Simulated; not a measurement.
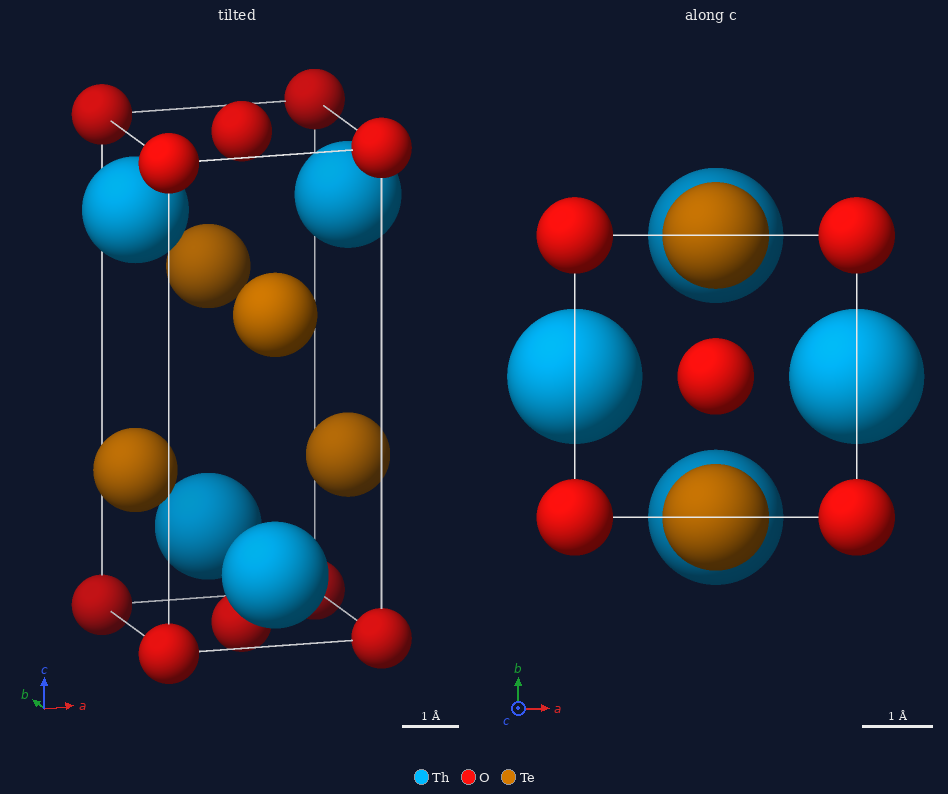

A spheres-only rendering, viewed slightly off an axis and along the c axis. One conventional unit cell is framed, with atoms on its boundary repeated.

ThTeO, PbFCl type, space group P4/nmm (No. 129), a = 4.037 Å, b = 4.037 Å, c = 9.126 Å, α = 90.00°, β = 90.00°, γ = 90.00°. It derives from a structure type known for this compound. Earlier steps of the study may have refined or changed the cell and positions. The program was used for an electronic-structure calculation on it.

This one geometry was computed with an electronic-structure code (DFT, plane waves, PAW) at five levels of theory: PBE with spin-orbit coupling, PBEsol, r2SCAN, LDA and HSE06.

Q: Which level gives the highest pressure at this volume, and what does that say about its equilibrium volume?

A: Highest: PBE with spin-orbit coupling (-0.1 GPa) and r2SCAN (-0.4 GPa), which points to the largest equilibrium volume. Lowest, with the smallest volume: LDA (-5.6 GPa). Levels within 0.5 GPa of each other can't be told apart.

Q: How does the band gap change with the level of theory?

A: PBE with spin-orbit coupling: a gap of 0.44 eV on the k-mesh; PBEsol: a gap of 0.68 eV on the k-mesh; LDA: a gap of 0.69 eV on the k-mesh; r2SCAN: a gap of 1.11 eV on the k-mesh; HSE06: a gap of 1.46 eV on the k-mesh.

Q: Collect the results in a table.

A:
| level | cutoff (eV) | k-mesh of the run's cell | gap (eV) | pressure (GPa) |
| --- | --- | --- | --- | --- |
| PBE with spin-orbit coupling | 420 | 8×8×4 | 0.44 | -0.1 |
| PBEsol | 420 | 8×8×4 | 0.68 | -3.6 |
| r2SCAN | 500 | 8×8×4 | 1.11 | -0.4 |
| LDA | 420 | 8×8×4 | 0.69 | -5.6 |
| HSE06 | 420 | 4×4×2 | 1.46 | -1.7 |

Gaps are taken on the k-mesh, the band path or extra points of each run.

Wall time of the runs with 6 atoms in the input: LDA single point, 5.2 s; PBEsol single point, 5.4 s; r2SCAN single point, 12 s; HSE06 single point, 34 s; PBE single point with spin-orbit coupling, 56 s. They ran on 4 threads of Arm Neoverse V2. Launch command: `dft run input.yaml --threads 4 --pin off --max-ram 8192MiB --backend cpu --events-out ev --progress --plain --runs-dir out`. Each time covers all that its run computed. The hosts were shared, and the program was a development build.
